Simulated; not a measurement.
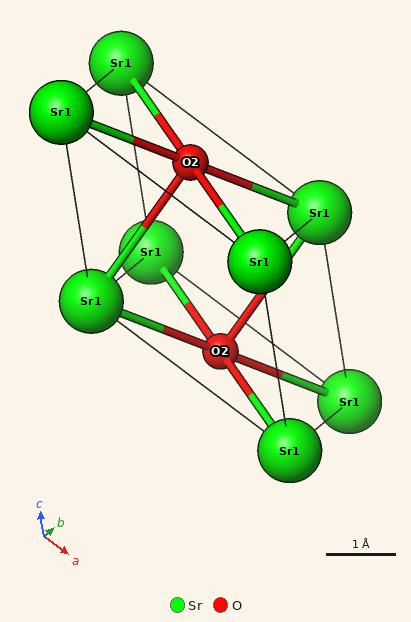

Fig. 1: The input geometry (ball-and-stick view of the reduced cell, seen slightly off an axis; atoms are numbered from 1 in the order of the input). An atom can appear more than once, as a periodic image.

## Run report: SrO, band-structure calculation (part 1 of 2)

SrO (I4/mmm, 2 atoms in the cell), computed with DFT, HSE06, plane waves, PAW, no spin polarisation (unnamed code).

The structure was built on a prototype by a generator. The geometry comes from this level: r2SCAN (a point of a series of strains). It belongs to a series of runs on one base structure; here: epitaxial_xy strain -1.0%. Figures and captions count atoms from 1; the log counts them from 0 in places.

**The program's output**
```
Warning: output.stress: scf.convergence.dr2_threshold = 1e-7 eV (the SCF's general default) is looser than the 2e-10 eV advised for a printed stress (1e-10 eV for each atom of the cell: 2). What an SCF threshold leaves in a stress goes as its square root, and in the free energy as the threshold itself, and one threshold admits the most on a small cell: of the crystals measured, under no hybrid functional and no lock of the moments, on runs that ended without the residual-converged pass, on stresses that held no estimate of that error, the worst erred by over 100 MPa in a component at 1e-7 eV an atom and by under 5 at 1e-10. Set scf.convergence.dr2_threshold to 2e-10 eV or tighter. The threshold is an SCF's pass mark: one that does not reach it within its budget of iterations ends unconverged, or closes short of it on a stop that the run arms, and scf.convergence.dr2_threshold's page says what that costs each kind of run
Warning: output.stress: scf.exx.energy_threshold = 1e-6 eV is looser than the 2e-8 eV advised for a stress under a hybrid functional (1e-8 eV for each atom of the cell: 2). Every SCF of the exchange loop can meet its threshold on dr2 while the loop round them stops early: no threshold on dr2 bounds what that leaves in the stress. Set scf.exx.energy_threshold to 2e-8 eV or tighter. The threshold is the loop's pass mark: a loop that does not reach it within its budget of cycles ends unconverged, and scf.exx.energy_threshold's page has the law
scf.n_extra_bands = 4 over 8 filled bands (N_el = 16.0): the run solves 12 bands
Engine: dft, x86_64-unknown-linux-gnu
Pseudopotentials: kind: paw
Pseudopotential: Sr, paw, valence charge 10, recommended cutoff 420 eV (normal), Sr.paw
Pseudopotential: O, paw, valence charge 6, recommended cutoff 420 eV (normal), O.paw
Functional definition: HSE06
  parameter a = 0.25
  parameter omega = 0.11/bohr
  exchange = pbe_x - a*pbe_x_sr(omega) + a*exact_x_sr(omega)
  correlation = pbe_c
davidson cushion auto → on  (no smearing: the cushion is to keep the highest requested band from converging to the state above it; pin scf.eigensolver.cushion to override)
Crystal: 2 atoms, lattice volume = 33.842 Å³
Basis set: ecut = 420 eV, 645 PW (Γ), exchange–correlation on 50×50×50 points (8 copies of the dense FFT grid, shifted against one another)
Bands: 12, of which v1, the nominal top of the filled ones, is band 8 counted from 1 (7 counted from 0)
Symmetry: 16 space group operations
Space group: I4/mmm (ITA 139), of the structure as read, at distance tolerance 3.2e-5 Å
k-points: 30 of 216
Non-local potential: Sr, projectors of the file, l = 0: 3, l = 1: 2, l = 2: 2
Non-local potential: O, projectors of the file, l = 0: 2, l = 1: 2, l = 2: 1
PAW form: soft (Blöchl's): semilocal exchange-correlation on the pseudo side does not see the compensation charge
PAW frozen core: Sr, regenerated for the run's functional, and the local potential with it (the file was generated under x = pbe(κ = 0.804, μ = 0.2195149727645171), c = pbe(β = 0.06672455060314922))
PAW frozen core: O, regenerated for the run's functional, and the local potential with it (the file was generated under x = pbe(κ = 0.804, μ = 0.2195149727645171), c = pbe(β = 0.06672455060314922))
PAW one-centre angular grid: Sr, 110 points (default); XC on 64 Gauss nodes
PAW one-centre angular grid: O, 110 points (default); XC on 96 Gauss nodes
Initial density: superposition of atomic densities (neutral atoms: chi_scale 0, normalization atom), corrected by the library's trained network
Initial wavefunctions: pseudopotential atomic-orbital guess
Functional: x = pbe(κ = 0.804, μ = 0.2195149727645171), c = pbe(β = 0.06672455060314922), warm-up for x = pbe(κ = 0.804, μ = 0.2195149727645171) + 0.25 (exact − pbe) at short range (hse, ω = 0.20786987370883472 Å⁻¹), c = pbe(β = 0.06672455060314922); HSE06 as pw.x's `hse` composes it (authors' and Libxc's form: `xc: wpbeh`)
SCF iter   1: F=—  HF=-4114.614192 eV  |F-HF|=—  |Δ(HF+E_count)|=         —  Δρ=1.19e-3  dr2=2.98e-4  ethr=1.77e-3  ⟨swp⟩=2.1  Hψ=2843  notcnv=0
preconditioner: auto → none  [insulator: Δε(μ)=3.268 eV  Ē_g=16.203 eV  n_scr=8 (ndim 8)  ℏωp=23.9 eV  f_vac=0.000]
SCF iter   2: F=-4114.614301 eV  HF=-4114.614275 eV  |F-HF|=2.59e-5  |Δ(HF+E_count)|=   8.30e-5  Δρ=5.33e-4  dr2=5.08e-5  ethr=1.86e-6  ⟨swp⟩=3.5  Hψ=1095  notcnv=0
SCF 1 stopped early in 2 iterations: F = -4114.614301 eV  dr2 = 5.08e-5
  greatest PAW one-centre occupation: 0.987 electrons in one spin orbital (limit 2), on the Sr atom at site 0 (counted from 0), in its partial waves of l = 0
Initial density: handed on by an earlier stage of this run
Initial wavefunctions: those handed on with the density
Functional: x = pbe(κ = 0.804, μ = 0.2195149727645171) + 0.25 (exact − pbe) at short range (hse, ω = 0.20786987370883472 Å⁻¹), c = pbe(β = 0.06672455060314922); HSE06 as pw.x's `hse` composes it (authors' and Libxc's form: `xc: wpbeh`)
Exchange kernel: α = 0.2500, screened, ω = 0.2079 Å⁻¹, Wigner–Seitz truncation, v(0) = 1045.8375 eV·Å³, q-mesh 6×6×6, nearest image of the exchange supercell L = 21.67 Å, pair-density grid 15×15×15, without the augmentation charges, whose exchange is taken in its separable form by FFT convolution over the k-point mesh (sized by the pseudopotential files, 20×20×20 at the most), smooth part of the exact exchange by density-matrix convolution in up to 1.83 GiB of GPU memory as planned if the GPU has room (build and FFT work areas not counted)
Frozen-core exchange: fock
SCF iter   1: F=—  HF=-4116.977251 eV  |F-HF|=—  |Δ(HF+E_count)|=         —  Δρ=7.86e-3  dr2=3.53e-2  ethr=3.18e-6  ⟨swp⟩=6.2  Hψ=1832  notcnv=0
preconditioner: auto → none  [insulator: Δε(μ)=4.921 eV  Ē_g=18.484 eV  n_scr=8 (ndim 8)  ℏωp=23.9 eV  f_vac=0.000]
SCF iter   2: F=—  HF=-4116.970559 eV  |F-HF|=—  |Δ(HF+E_count)|=   6.69e-3  Δρ=8.21e-3  dr2=1.57e-2  ethr=3.18e-6  ⟨swp⟩=4.3  Hψ=1456  notcnv=0
SCF iter   3: F=—  HF=-4116.967232 eV  |F-HF|=—  |Δ(HF+E_count)|=   3.33e-3  Δρ=2.04e-3  dr2=1.65e-3  ethr=3.18e-6  ⟨swp⟩=4.0  Hψ=1254  notcnv=0
SCF iter   4: F=—  HF=-4116.972042 eV  |F-HF|=—  |Δ(HF+E_count)|=   4.81e-3  Δρ=9.65e-4  dr2=5.02e-4  ethr=3.18e-6  ⟨swp⟩=3.0  Hψ=1108  notcnv=0
iter 5 solved again at ethr=3.74e-8 eV; its pass at ethr=2.93e-6 eV (dr2=5.98e-6 eV) is discarded
SCF iter   5: F=—  HF=-4116.971912 eV  |F-HF|=—  |Δ(HF+E_count)|=   1.30e-4  Δρ=1.26e-4  dr2=9.28e-6  ethr=3.74e-8  ⟨swp⟩=3.4  Hψ=1843  notcnv=0
SCF iter   6: F=-4116.971953 eV  HF=-4116.971953 eV  |F-HF|=2.57e-8  |Δ(HF+E_count)|=   4.09e-5  Δρ=7.17e-5  dr2=1.06e-6  ethr=3.74e-8  ⟨swp⟩=3.4  Hψ=1165  notcnv=0
SCF 2 stopped early in 6 iterations: F = -4116.971953 eV  dr2 = 1.06e-6
hybrid outer 1: dexx = +5.592e-3 eV, tail = 9.04e-6 eV
Exchange kernel: α = 0.2500, screened, ω = 0.2079 Å⁻¹, Wigner–Seitz truncation, v(0) = 1045.8375 eV·Å³, q-mesh 6×6×6, nearest image of the exchange supercell L = 21.67 Å, pair-density grid 15×15×15, without the augmentation charges, whose exchange is taken in its separable form by FFT convolution over the k-point mesh (sized by the pseudopotential files, 20×20×20 at the most), smooth part of the exact exchange by density-matrix convolution in up to 1.83 GiB of GPU memory as planned if the GPU has room (build and FFT work areas not counted)
Frozen-core exchange: fock
SCF iter   1: F=—  HF=-4116.971972 eV  |F-HF|=—  |Δ(HF+E_count)|=         —  Δρ=6.92e-5  dr2=1.05e-6  ethr=2.83e-7  ⟨swp⟩=3.0  Hψ=875  notcnv=0
preconditioner: auto → none  [insulator: Δε(μ)=4.759 eV  Ē_g=18.439 eV  n_scr=8 (ndim 8)  ℏωp=23.9 eV  f_vac=0.000]
SCF iter   2: F=—  HF=-4116.971972 eV  |F-HF|=—  |Δ(HF+E_count)|=   1.31e-7  Δρ=1.64e-5  dr2=3.16e-8  ethr=6.41e-9  ⟨swp⟩=3.0  Hψ=1030  notcnv=0
SCF iter   3: F=—  HF=-4116.971972 eV  |F-HF|=—  |Δ(HF+E_count)|=  5.59e-10  Δρ=7.20e-6  dr2=1.22e-8  ethr=1.70e-10  ⟨swp⟩=3.1  Hψ=1202  notcnv=0
SCF iter   4: F=-4116.971972 eV  HF=-4116.971972 eV  |F-HF|=8.09e-10  |Δ(HF+E_count)|=   2.21e-9  Δρ=2.79e-6  dr2=5.68e-9  ethr=4.68e-11  ⟨swp⟩=2.0  Hψ=841  notcnv=0
SCF 3 converged in 4 iterations: F = -4116.971972 eV  dr2 = 5.68e-9
  Residual-converged pass: ⟨swp⟩=3.3  Hψ=819  notcnv=0  max |occ|·‖R‖ = 2.4e-6 eV (tolerance 2.4e-6 eV)  dr2=5.64e-9  dr2_onsite=2.09e-10  max |Δocc| = 0.0e0
```

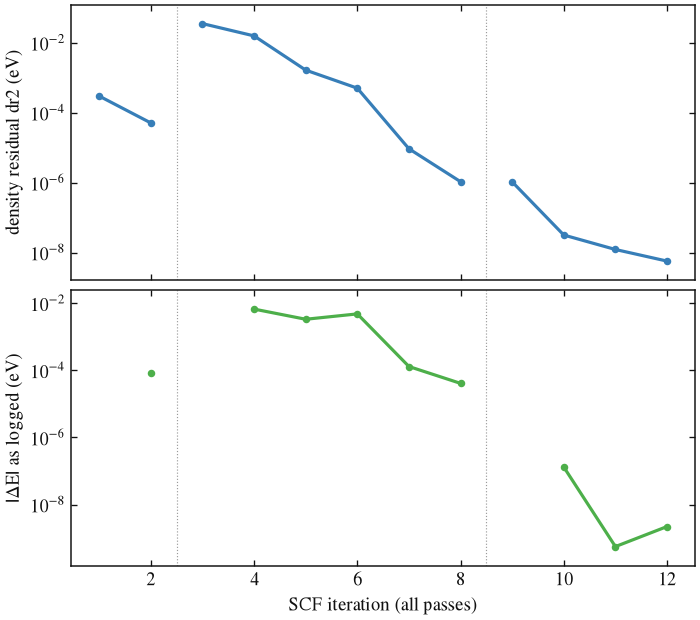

Fig. 2: Convergence of the self-consistent field: density residual dr2 and size of the energy change against the SCF iteration. The run starts with a semilocal functional; after that each stretch between dotted lines is one SCF of the hybrid functional between two exact rebuilds of the exchange operator by the outer loop. Early passes are stopped at a loose threshold. The passes take 2, 6 and 4 iterations.

```
hybrid outer 2: dexx = +8.454e-8 eV, tail = 1.42e-8 eV, Δε = 1.37e-3 eV (about 6.92e-5 eV left of the loop's levels)
NSCF: frozen V_eff on 7 k-points
hybrid SCF converged: 2 outer / 10 inner (+2 warm-up), last move |dexx| = 8.45e-8 eV, tail = 1.42e-8 eV
Stability not checked: this state was not tested for a lower state beside it, because the functional holds exact exchange (a hybrid, or Hartree-Fock), whose exchange loop this test does not read (fock_operator; see scf.lower_state_search)
Free energy (F): -4116.971972 eV
Frozen-core exchange: fock
Harris-Foulkes:  -4116.971972 eV  (|F-HF|=8.09e-10)
Internal energy: -4116.971972 eV  (E = F + TS)
E sigma→0 (E₀):  -4116.971972 eV
Fermi energy:    6.926937 eV
--- Per-component energies (eV) ---
  E_band       = -84.818706
  E_kinetic    = 424.355772
  E_local      = -861.726923  (includes V_loc(G=0)·N_el)
  E_nonlocal   = 248.597801
  E_hartree    = 234.218167
  E_xc         = -199.498255
  E_vxc        = -206.541886  (∫ρ·V_xc dr)
  E_exx        = -42.980277  (= α·E_x^exact, valence–valence)
  E_paw        = -2861.909448  (= ΣΔE_a)
  E_vpaw       = -71.981592  (= ΣTr[D̂ρ^β])
  E_aug_tail   = 0.002387  (compensation charges beyond the density's cutoff)
  E_ewald      = -1057.632523
  E_core_change = -0.398675  (= ΣΔE_core)
  E_smearing   = -0.000000  (= −TS)
  E_closure    = 0.000001  (closes the sum)
  Σ components = -4116.971972   (vs F -4116.971972, Δ=0.00e0)
--- Forces (eV/Å), atoms counted from 1 ---
  atom   1  Sr     0.00000000     0.00000000     0.00000000
  atom   2  O      0.00000000     0.00000000    -0.00000000
  max |Σ_I F_I| component: 1.42e-29 eV/Å
--- Stress (GPa, compression-positive) ---
        1.768787       0.000000       0.000000
        0.000000       1.768787       0.000000
        0.000000       0.000000      -0.225723
  P = ⅓ Tr σ = 1.1040 GPa (11.040 kbar)
--- Band table (eV; the first three rows and the last of 30) ---
  k-point 0: bands = ["-27.2639", "-9.6255", "-7.6254", "-7.6194", "-7.6194", "6.8864", "6.9269", "6.9269", "12.4357", "14.7729", "14.8955", "14.8955"]
  k-point 1: bands = ["-27.2261", "-10.0464", "-7.6472", "-7.6352", "-7.2848", "6.1969", "6.5709", "6.5862", "13.6109", "14.6019", "15.3861", "15.4484"]
  k-point 2: bands = ["-27.1493", "-10.6756", "-7.6935", "-7.6662", "-6.8261", "5.1185", "5.9903", "5.9950", "14.7942", "15.8143", "16.7915", "16.8188"]
  k-point 29: bands = ["-27.0729", "-9.6012", "-8.6681", "-8.0018", "-8.0018", "6.4188", "6.8459", "6.8459", "11.7457", "16.5610", "19.0406", "19.0702"]
```

Timing: the HSE06 single point behind this (2 atoms in its input) took 13 s of wall time on one NVIDIA H100 GPU, with 2 threads of AMD EPYC 7R13 (Zen 3). The host was shared with other jobs. The unnamed code was a development build.
